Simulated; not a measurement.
## ScAlN₂: single-point calculation (part 1 of 2)

ScAlN₂ (R-3m, 4 atoms in the cell), computed with DFT, HSE06, plane waves, PAW, no spin polarisation (unnamed code).

The structure was built on a prototype by a generator; it need not be a known phase. The geometry comes from this level: r2SCAN. Figures and captions count atoms from 1; the log counts them from 0 in places.

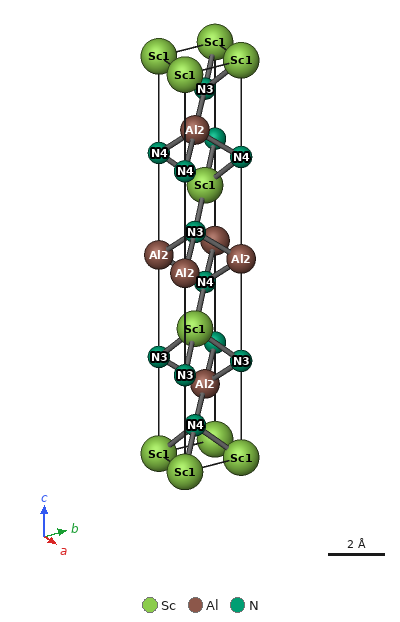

The structure (ball-and-stick view of the cell 3 times as large as that of the calculation, set on its symmetry axes, seen slightly off an axis; atoms are numbered from 1 in the order of the input). Near neighbours in the crystal (not all of them lie inside the picture): Sc has 6 N at 2.20 Å; Al has 6 N at 2.09 Å; N has 3 Al at 2.09 Å and 3 Sc at 2.20 Å.

## The input
```yaml
crystal:
  lattice:
    - [1.5184655389, 0.8766864876, 4.9153867985]
    - [-1.5184655389, 0.8766864876, 4.9153867985]
    - [0.0, -1.7533729753, 4.9153867985]
  atoms:
    - { symbol: Sc, position: [1.0, 0.0, 0.0] }
    - { symbol: Al, position: [0.5, 0.5, 0.5] }
    - { symbol: "N", position: [0.2433103314, 0.2433103314, 0.2433103314] }
    - { symbol: "N", position: [0.7566896686, 0.7566896686, 0.7566896686] }
kpoints:
  mp_grid: { grid: [4, 4, 4] }
hamiltonian:
  xc: hse06
scf:
  occupations: { method: fixed }
  n_extra_bands: 5
output:
  forces: true
  stress: true
  eigenvalues: true
  write_density: true
  write_potential: true
  elf: true
  volumetric_format: npy
```

Run on 4 threads of an Arm (aarch64) CPU, shared host.

Launch command:
```bash
dft run input.yaml --threads 4 --pin off --max-ram 3686MiB --backend cpu --events-out ev --progress --plain --runs-dir out
```

## Output
```
Warning: output.stress: scf.convergence.dr2_threshold = 1e-7 eV (the SCF's general default) is looser than the 4e-10 eV advised for a printed stress (1e-10 eV for each atom of the cell: 4). What an SCF threshold leaves in a stress goes as its square root, and in the free energy as the threshold itself, and one threshold admits the most on a small cell: of the crystals measured, under no hybrid functional and no lock of the moments, on runs that ended without the residual-converged pass, on stresses that held no estimate of that error, the worst erred by over 100 MPa in a component at 1e-7 eV an atom and by under 5 at 1e-10. Set scf.convergence.dr2_threshold to 4e-10 eV or tighter. The threshold is an SCF's pass mark: one that does not reach it within its budget of iterations ends unconverged, or closes short of it on a stop that the run arms, and scf.convergence.dr2_threshold's page says what that costs each kind of run
Warning: output.stress: scf.exx.energy_threshold = 1e-6 eV is looser than the 4e-8 eV advised for a stress under a hybrid functional (1e-8 eV for each atom of the cell: 4). Every SCF of the exchange loop can meet its threshold on dr2 while the loop round them stops early: no threshold on dr2 bounds what that leaves in the stress. Set scf.exx.energy_threshold to 4e-8 eV or tighter. The threshold is the loop's pass mark: a loop that does not reach it within its budget of cycles ends unconverged, and scf.exx.energy_threshold's page has the law
basis.fft_grid_basis auto: the FFT boxes are laid along the combinations [[1, -1, 0], [0, 1, 0], [0, -1, 1]] of the cell's own vectors, 3.037, 5.219 and 3.037 Å long. The dense box has 24×36×24 points. Along the cell's own vectors, as sized, it would have 36×36×36, 2.25 times as many. Of the 12 symmetry operations that the crystal satisfies within crystal.symmetry.tolerance (time reversal apart; of a slab, those that keep its plane) the dense box along the cell's own vectors carries 12, and the one as laid loses 8 of those. basis.fft_grid_basis: typed keeps the cell's own vectors: state it where this run's energies or levels are differenced outside the engine with another run's, or held beside a run that keeps those vectors. Those combinations have planes normal to reciprocal vector 3, as the cell's own vectors have. Each planar average written beside output.write_density, output.write_potential has a row for each plane of the box: 24. The volumetric files lie along those combinations, not along the cell's own vectors: a cube or XSF file states them, and fields.json those of NumPy files.
scf.n_extra_bands = 5 over 12 filled bands (N_el = 24.0): the run solves 17 bands
Engine: dft, aarch64-unknown-linux-gnu
Pseudopotentials: kind: paw
Pseudopotential: Sc, paw, valence charge 11, recommended cutoff 420 eV (normal), Sc.paw
Pseudopotential: Al, paw, valence charge 3, recommended cutoff 420 eV (normal), Al.paw
Pseudopotential: N, paw, valence charge 5, recommended cutoff 420 eV (normal), N.paw
Functional definition: HSE06
  parameter a = 0.25
  parameter omega = 0.11/bohr
  exchange = pbe_x - a*pbe_x_sr(omega) + a*exact_x_sr(omega)
  correlation = pbe_c
davidson cushion auto → on  (no smearing: the cushion is to keep the highest requested band from converging to the state above it; pin scf.eigensolver.cushion to override)
Crystal: 4 atoms, lattice volume = 39.261 Å³
Basis set: ecut = 420 eV, 773 PW (Γ), FFT grids on a1−a2, a2, −a2+a3, exchange–correlation on 48×72×48 points (8 copies of the dense FFT grid, shifted against one another)
Bands: 17, of which v1, the nominal top of the filled ones, is band 12 counted from 1 (11 counted from 0)
Symmetry: 12 space group operations
Space group: R-3m (ITA 166), of the structure as read, at distance tolerance 3.4e-5 Å
k-points: 13 of 64
Non-local potential: Sc, projectors of the file, l = 0: 3, l = 1: 2, l = 2: 3, l = 3: 1
Non-local potential: Al, projectors of the file, l = 0: 2, l = 1: 2, l = 2: 1
Non-local potential: N, projectors of the file, l = 0: 2, l = 1: 2, l = 2: 1
PAW form: soft (Blöchl's): semilocal exchange-correlation on the pseudo side does not see the compensation charge
PAW frozen core: Sc, regenerated for the run's functional, and the local potential with it (the file was generated under x = pbe(κ = 0.804, μ = 0.2195149727645171), c = pbe(β = 0.06672455060314922))
PAW frozen core: Al, regenerated for the run's functional, and the local potential with it (the file was generated under x = pbe(κ = 0.804, μ = 0.2195149727645171), c = pbe(β = 0.06672455060314922))
PAW frozen core: N, regenerated for the run's functional, and the local potential with it (the file was generated under x = pbe(κ = 0.804, μ = 0.2195149727645171), c = pbe(β = 0.06672455060314922))
PAW one-centre angular grid: Sc, 590 points (default); XC on 64 Gauss nodes
PAW one-centre angular grid: Al, 110 points (default); XC on 64 Gauss nodes
PAW one-centre angular grid: N, 110 points (default); XC on 64 Gauss nodes
Initial density: superposition of atomic densities (neutral atoms: chi_scale 0, normalization atom), corrected by the library's trained network
Initial wavefunctions: pseudopotential atomic-orbital guess
Functional: x = pbe(κ = 0.804, μ = 0.2195149727645171), c = pbe(β = 0.06672455060314922), warm-up for x = pbe(κ = 0.804, μ = 0.2195149727645171) + 0.25 (exact − pbe) at short range (hse, ω = 0.20786987370883472 Å⁻¹), c = pbe(β = 0.06672455060314922); HSE06 as pw.x's `hse` composes it (authors' and Libxc's form: `xc: wpbeh`)
SCF iter   1: F=—  HF=-3447.142353 eV  |F-HF|=—  |Δ(HF+E_count)|=         —  Δρ=3.00e-3  dr2=3.80e-3  ethr=1.77e-3  ⟨swp⟩=5.5  Hψ=986  notcnv=0
preconditioner: auto → none  [insulator: Δε(μ)=0.770 eV  Ē_g=16.274 eV  n_scr=8 (ndim 8)  ℏωp=27.8 eV  f_vac=0.000]
SCF iter   2: F=—  HF=-3447.143569 eV  |F-HF|=—  |Δ(HF+E_count)|=   1.22e-3  Δρ=2.74e-3  dr2=4.05e-3  ethr=1.59e-5  ⟨swp⟩=4.2  Hψ=773  notcnv=0
iter 3 solved again at ethr=6.09e-7 eV; its pass at ethr=1.59e-5 eV (dr2=1.46e-4 eV) is discarded
SCF iter   3: F=—  HF=-3447.142781 eV  |F-HF|=—  |Δ(HF+E_count)|=   7.88e-4  Δρ=7.19e-4  dr2=1.47e-4  ethr=6.09e-7  ⟨swp⟩=3.5  Hψ=1105  notcnv=0
SCF iter   4: F=-3447.142791 eV  HF=-3447.142810 eV  |F-HF|=1.83e-5  |Δ(HF+E_count)|=   2.82e-5  Δρ=2.29e-4  dr2=2.59e-5  ethr=6.09e-7  ⟨swp⟩=3.2  Hψ=573  notcnv=0
SCF 1 stopped early in 4 iterations: F = -3447.142791 eV  dr2 = 2.59e-5
  greatest PAW one-centre occupation: 0.998 electrons in one spin orbital (limit 2), on the Sc atom at site 0 (counted from 0), in its partial waves of l = 0
Initial density: handed on by an earlier stage of this run
Initial wavefunctions: those handed on with the density
Functional: x = pbe(κ = 0.804, μ = 0.2195149727645171) + 0.25 (exact − pbe) at short range (hse, ω = 0.20786987370883472 Å⁻¹), c = pbe(β = 0.06672455060314922); HSE06 as pw.x's `hse` composes it (authors' and Libxc's form: `xc: wpbeh`)
Exchange kernel: α = 0.2500, screened, ω = 0.2079 Å⁻¹, Wigner–Seitz truncation, v(0) = 991.2382 eV·Å³, q-mesh 4×4×4, nearest image of the exchange supercell L = 12.15 Å, pair-density grid 18×36×18, without the augmentation charges, whose exchange is taken in its separable form by FFT convolution over the k-point mesh (the finest that the files' search goes to), smooth part of the exact exchange by density-matrix convolution
Frozen-core exchange: fock
SCF iter   1: F=—  HF=-3447.971081 eV  |F-HF|=—  |Δ(HF+E_count)|=         —  Δρ=1.46e-2  dr2=1.59e-1  ethr=1.08e-6  ⟨swp⟩=8.2  Hψ=1309  notcnv=0
preconditioner: auto → none  [insulator: Δε(μ)=2.134 eV  Ē_g=12.946 eV  n_scr=8 (ndim 8)  ℏωp=23.7 eV  f_vac=0.000]
SCF iter   2: F=—  HF=-3447.943775 eV  |F-HF|=—  |Δ(HF+E_count)|=   2.73e-2  Δρ=1.14e-2  dr2=8.87e-2  ethr=1.08e-6  ⟨swp⟩=7.0  Hψ=1154  notcnv=0  defer=15
SCF iter   3: F=—  HF=-3447.925039 eV  |F-HF|=—  |Δ(HF+E_count)|=   1.87e-2  Δρ=3.05e-3  dr2=4.13e-3  ethr=1.08e-6  ⟨swp⟩=6.2  Hψ=995  notcnv=0  defer=4
SCF iter   4: F=—  HF=-3447.938386 eV  |F-HF|=—  |Δ(HF+E_count)|=   1.33e-2  Δρ=1.53e-3  dr2=1.13e-3  ethr=1.08e-6  ⟨swp⟩=4.5  Hψ=841  notcnv=0
SCF iter   5: F=—  HF=-3447.938036 eV  |F-HF|=—  |Δ(HF+E_count)|=   3.50e-4  Δρ=4.13e-4  dr2=4.03e-5  ethr=1.08e-6  ⟨swp⟩=4.0  Hψ=714  notcnv=0
SCF iter   6: F=—  HF=-3447.938204 eV  |F-HF|=—  |Δ(HF+E_count)|=   1.68e-4  Δρ=1.84e-4  dr2=1.19e-5  ethr=1.13e-7  ⟨swp⟩=3.8  Hψ=705  notcnv=0
SCF iter   7: F=-3447.938200 eV  HF=-3447.938200 eV  |F-HF|=2.54e-7  |Δ(HF+E_count)|=   3.70e-6  Δρ=2.38e-5  dr2=4.41e-7  ethr=4.80e-8  ⟨swp⟩=3.5  Hψ=582  notcnv=0
SCF 2 stopped early in 7 iterations: F = -3447.938200 eV  dr2 = 4.41e-7
  Residual-converged pass: ⟨swp⟩=3.3  Hψ=588  notcnv=0  max |occ|·‖R‖ = 6.6e-6 eV (tolerance 6.7e-6 eV)  dr2=4.34e-7  dr2_onsite=5.33e-8  max |Δocc| = 0.0e0
hybrid outer 1: dexx = +1.563e-2 eV, tail = 2.57e-5 eV
Exchange kernel: α = 0.2500, screened, ω = 0.2079 Å⁻¹, Wigner–Seitz truncation, v(0) = 991.2382 eV·Å³, q-mesh 4×4×4, nearest image of the exchange supercell L = 12.15 Å, pair-density grid 18×36×18, without the augmentation charges, whose exchange is taken in its separable form by FFT convolution over the k-point mesh (the finest that the files' search goes to), smooth part of the exact exchange by density-matrix convolution
Frozen-core exchange: fock
SCF iter   1: F=—  HF=-3447.938003 eV  |F-HF|=—  |Δ(HF+E_count)|=         —  Δρ=3.81e-5  dr2=3.47e-7  ethr=5.35e-7  ⟨swp⟩=3.1  Hψ=568  notcnv=0
preconditioner: auto → none  [insulator: Δε(μ)=1.892 eV  Ē_g=12.595 eV  n_scr=8 (ndim 8)  ℏωp=23.7 eV  f_vac=0.000]
SCF iter   2: F=—  HF=-3447.938003 eV  |F-HF|=—  |Δ(HF+E_count)|=   4.47e-7  Δρ=2.13e-5  dr2=7.81e-8  ethr=1.32e-9  ⟨swp⟩=4.5  Hψ=791  notcnv=0
SCF iter   3: F=—  HF=-3447.938003 eV  |F-HF|=—  |Δ(HF+E_count)|=   5.62e-9  Δρ=9.95e-6  dr2=1.59e-8  ethr=3.06e-10  ⟨swp⟩=2.0  Hψ=494  notcnv=0
SCF iter   4: F=—  HF=-3447.938003 eV  |F-HF|=—  |Δ(HF+E_count)|=   5.27e-9  Δρ=1.70e-6  dr2=1.24e-9  ethr=4.71e-11  ⟨swp⟩=2.3  Hψ=498  notcnv=0
SCF iter   5: F=-3447.938003 eV  HF=-3447.938003 eV  |F-HF|=7.19e-10  |Δ(HF+E_count)|=   1.14e-8  Δρ=9.53e-7  dr2=8.61e-10  ethr=1.99e-12  ⟨swp⟩=5.5  Hψ=871  notcnv=0  defer=1
SCF 3 converged in 5 iterations: F = -3447.938003 eV  dr2 = 8.61e-10
  Residual-converged pass: ⟨swp⟩=2.0  Hψ=427  notcnv=0  max |occ|·‖R‖ = 6.1e-7 eV (tolerance 6.3e-7 eV)  dr2=8.61e-10  dr2_onsite=1.53e-11  max |Δocc| = 0.0e0
```

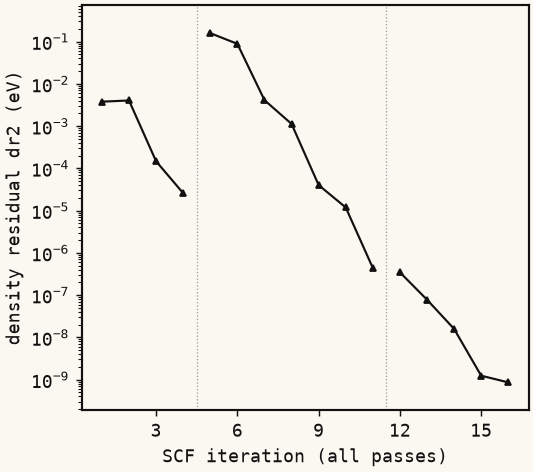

Convergence of the self-consistent field: density residual dr2 against the SCF iteration. The run starts with a semilocal functional; after that each stretch between dotted lines is one SCF of the hybrid functional between two exact rebuilds of the exchange operator by the outer loop. Early passes are stopped at a loose threshold. The passes take 4, 7 and 5 iterations.

The HSE06 single point behind this (4 atoms in its input) took 7 s (wall time) on 4 threads (processor not recorded). The unnamed code was a development build.
